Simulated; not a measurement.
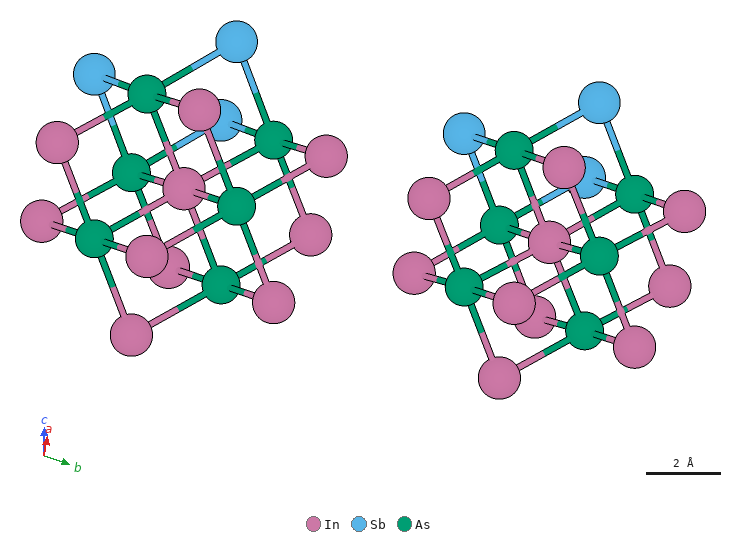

Two geometries of crystalline In3SbAs4 (built on the Mg3ZnO4-166 type type), drawn at one scale. One is the start of a relaxation, the other its converged end. A ball-and-stick model of the atoms within 5.0 Å of the atom that moves most (axes of the conventional cell (3 times the calculation's cell)), seen from a free direction. Lengths and directions refer to the drawn axes.

All numbers below come from DFT, PBEsol, plane waves, PAW. Settings: plane-wave cutoff 420 eV; k-point mesh 6 × 6 × 6; occupations fermi dirac; smearing width 0.03 eV; no spin polarisation; cell and atoms relaxed; force threshold 0.01 eV/Å; at most 120 steps.

Question: Which geometry has the lower energy?

Answer: The right one is the relaxed one. After 5 accepted moves (6 points after the start) the energy has fallen by 131 meV per atom. The largest force component goes from 0.26 to 0.0024 eV/Å. The pressure goes from −8.20 to −0.02 GPa. The SCF was repeated once at an unchanged geometry on a basis and grid sized afresh for the cell, which shifted the energy by 0.7 meV per atom at most. The largest moves relative to the cell, 0.052 Å, are those of In atoms. By element the largest moves are In 0.052 Å, As 0.036 Å. Sb stays in place. Cell: a = b 4.251 → 4.040 Å (−5.0 %), c 41.545 → 38.831 Å (−6.5 %). Volume −15.6 %. Among the contacts that change: As–In 3.000 → 2.800 Å, As–Sb 3.040 → 2.852 Å, As–In 3.002 → 2.844 Å, As–In 2.973 → 2.861 Å. Among the angles between lasting bonds that change: In–As–In 90.2° → 92.4°, As–In–As 90.2° → 92.4°. The space group stays R-3m (No. 166). Cost: 88 s on 4 threads of Intel(R) Xeon(R) Processor @ 2.50GHz (Skylake/Cascade Lake), on a shared host, peak memory 0.94 GiB.
